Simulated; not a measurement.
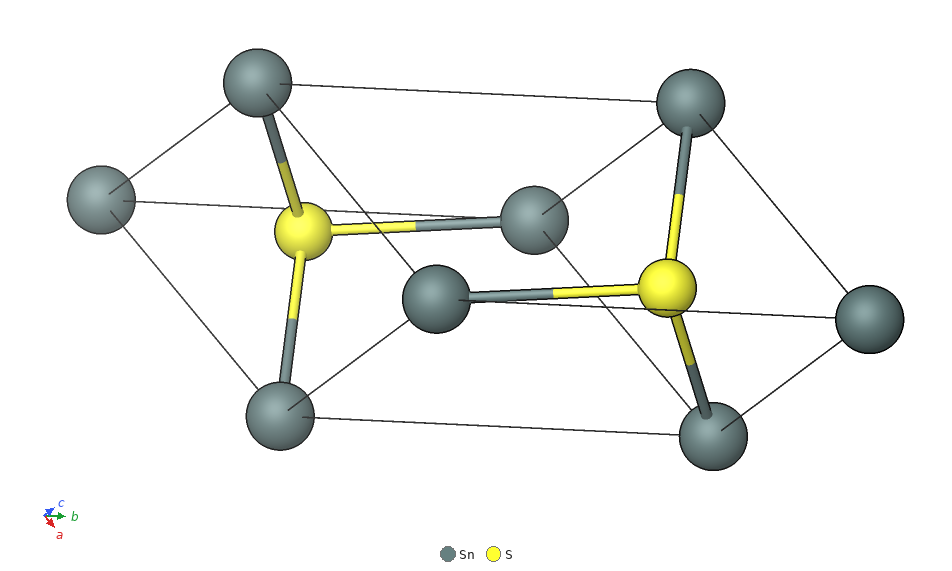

An orthographic ball-and-stick view of the structure, slightly off an axis. The parallelepiped is the simulation cell.

This input was run:
```yaml
crystal:
  lattice:
    - [1.8513498057, 1.0688773087, 7.04929452]
    - [-1.8513498057, 1.0688773087, 7.04929452]
    - [0.0, -2.1377546174, 7.04929452]
  atoms:
    - { symbol: Sn, position: [0.0, 0.0, 0.0] }
    - { symbol: S, position: [0.2634585236, 0.2634585236, 0.2634585236] }
    - { symbol: S, position: [0.7365414764, 0.7365414764, 0.7365414764] }
basis:
  ecutwfc: 420
kpoints:
  mp_grid: { grid: [9, 9, 9] }
  band_path:
    path:
      - [[0.0, 0.0, 0.0], [0.5, 0.5, 0.5], [0.81800577, 0.18199423, 0.5]]
      - [[0.5, -0.18199423, 0.18199423], [0.5, 0.0, 0.0], [0.0, 0.0, 0.0], [0.34099712, -0.34099712, 0.0]]
      - [[0.65900288, 0.0, 0.34099712], [0.5, 0.0, 0.5], [0.0, 0.0, 0.0]]
    npoints: 14
hamiltonian:
  xc: pbe
scf:
  occupations: { method: gaussian, width: 0.02 }
  n_extra_bands: 7
output:
  forces: true
  stress: true
  eigenvalues: true
  populations: true
  dos: { projected: true, de: 0.02, nscf_kmesh: { grid: [14, 14, 14] } }
  bader: true
  write_density: true
  write_potential: true
  elf: true
  volumetric_format: npy
```
Run as:
```sh
dft run input.yaml --threads 1 --pin off --max-ram 2048MiB --backend cpu --events-out ev --progress --plain --runs-dir out
```

Theory: DFT PBE, scalar-relativistic, plane waves, PAW. Numerical settings: an energy cutoff of 420 eV, a 9×9×9 grid in reciprocal space, Gaussian smearing of 0.02 eV, no spin polarisation.

**What net charge does each kind of atom have (Bader)?**

Sn +1.55 e; S -0.78 e.

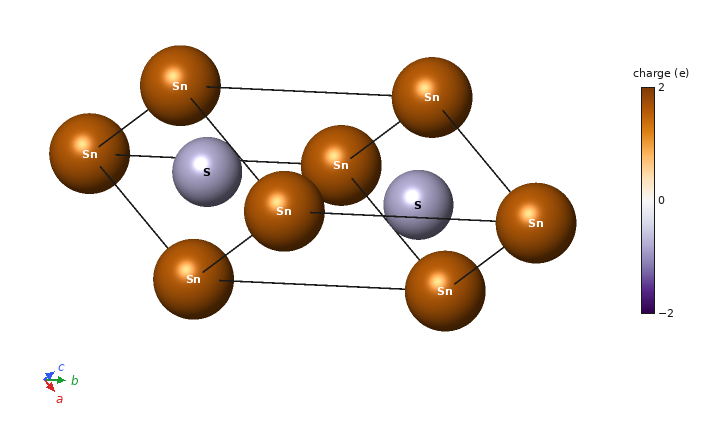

The atoms coloured by those charges.

Starting structure: a structure type filled with these elements by a generator (whether the compound takes this form wasn't checked). Earlier steps of the study may have refined or changed the cell and positions. It went into a calculation with the program.

Timing: the PBE single point behind this (3 atoms in its input) took 48 s on one thread of Intel Xeon Platinum 8375C (Ice Lake), with a peak memory of 0.59 GiB. The host was shared, and the program was a development build.
